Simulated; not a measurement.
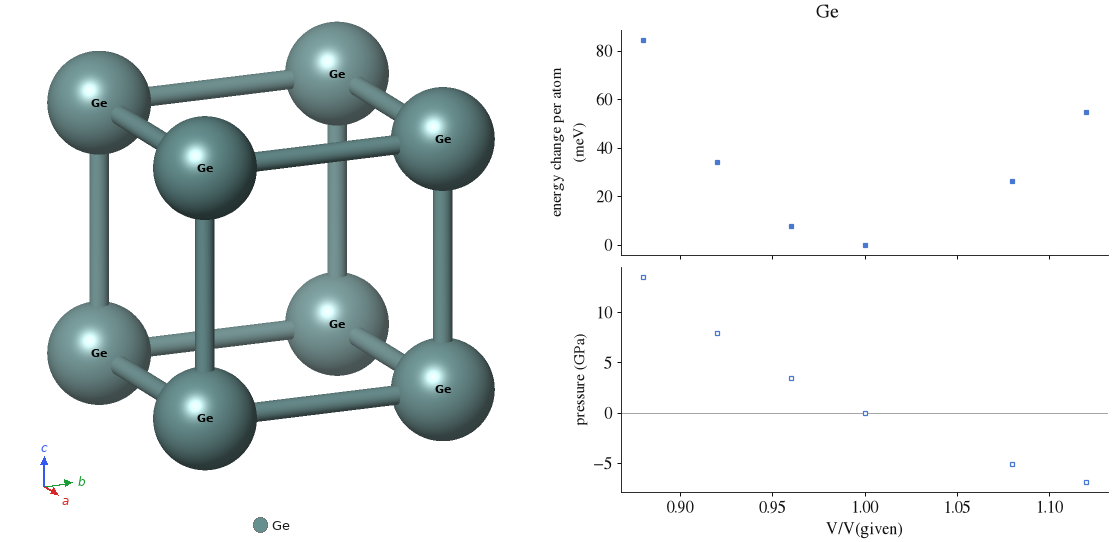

The figure shows the energy change per atom and pressure against V/V(given) for Ge, space group Pm-3m (No. 221). The conventional cell is drawn beside the plot.

Starting cell:
```yaml
crystal:
  lattice:
    - [2.66865, 0.00000, 0.00000]
    - [0.00000, 2.66865, 0.00000]
    - [0.00000, 0.00000, 2.66865]
  atoms:
    - { symbol: Ge, position: [0.00000, 0.00000, 0.00000] }
```

Method: plane-wave DFT, scalar-relativistic PAW made under PBE with cores redone for the functional, no dispersion; the given relaxed cell is scaled uniformly, energy at zero smearing counts from the unscaled cell, pressure at the given Fermi-Dirac smearing is positive in compression. Level: PBEsol, no spin polarisation.

```json
{"setting": "wave cutoff", "value": "420 eV"}
{"setting": "smearing width", "value": "0.1 eV"}
{"setting": "k mesh", "value": "13×13×13"}
```

V(given) is 19.01 Å³/atom.

The point at V/V(given) 1.04 is left out of the plot. What does the calculation give there?

```tsv
V/V(given)	energy change per atom (meV)	pressure (GPa)
1.04	7.18	-2.82
```

Run times: 7 timed runs behind this (PBEsol equation of state) took 0.54 to 0.73 s of wall time each (median 0.68 s), on 2 threads of Arm Neoverse V2. The hosts were shared, and the program was a development build.
